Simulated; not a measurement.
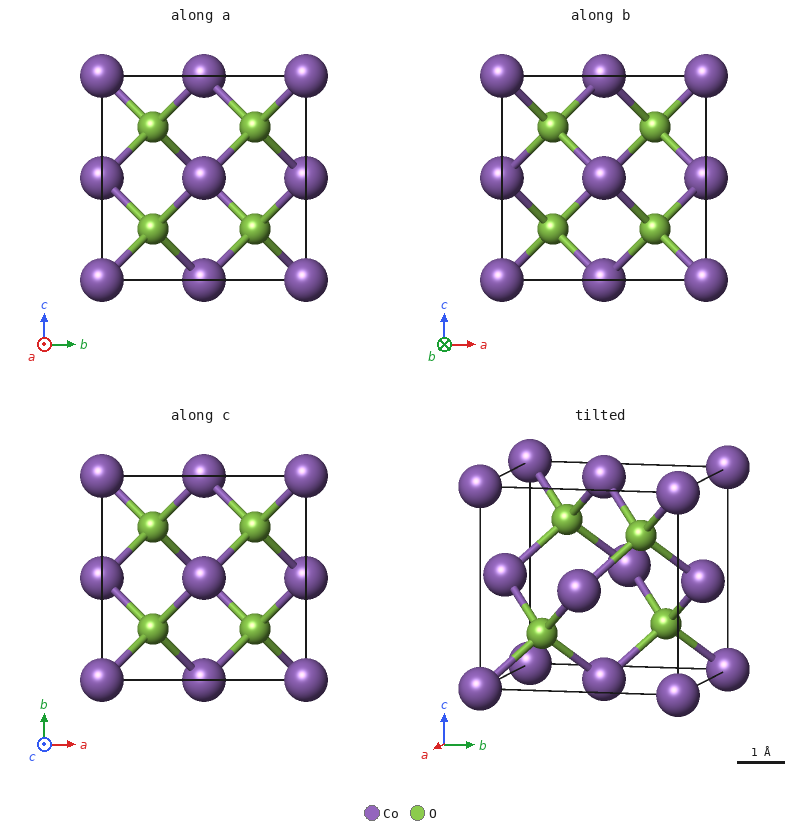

Shown here is a ball-and-stick view of the crystal, taken along the a axis, along the b axis, along the c axis and slightly off an axis. One conventional unit cell is framed, with atoms on its boundary repeated.

Lattice parameters: a = 4.349 Å, b = 4.349 Å, c = 4.349 Å, α = 90.00°, β = 90.00°, γ = 90.00°.

> Transcribe the picture into a table of Wyckoff sites.

Space group F-43m (No. 216).
```csv
atom,site,x,y,z
Co,4a,0.0000,0.0000,0.0000
O,4d,0.2500,0.2500,0.7500
```

The structure was taken from a structure type filled with these elements by a generator (whether the compound takes this form wasn't checked). Earlier steps of the study may have refined or changed the cell and positions. It was run through an electronic-structure code as a DFT input.

Time and hardware: the PBEsol single point with spin-orbit coupling behind this took 2.7 min (wall time) on one thread of Intel Xeon Platinum 8488C (Sapphire Rapids). Shared host; development build.
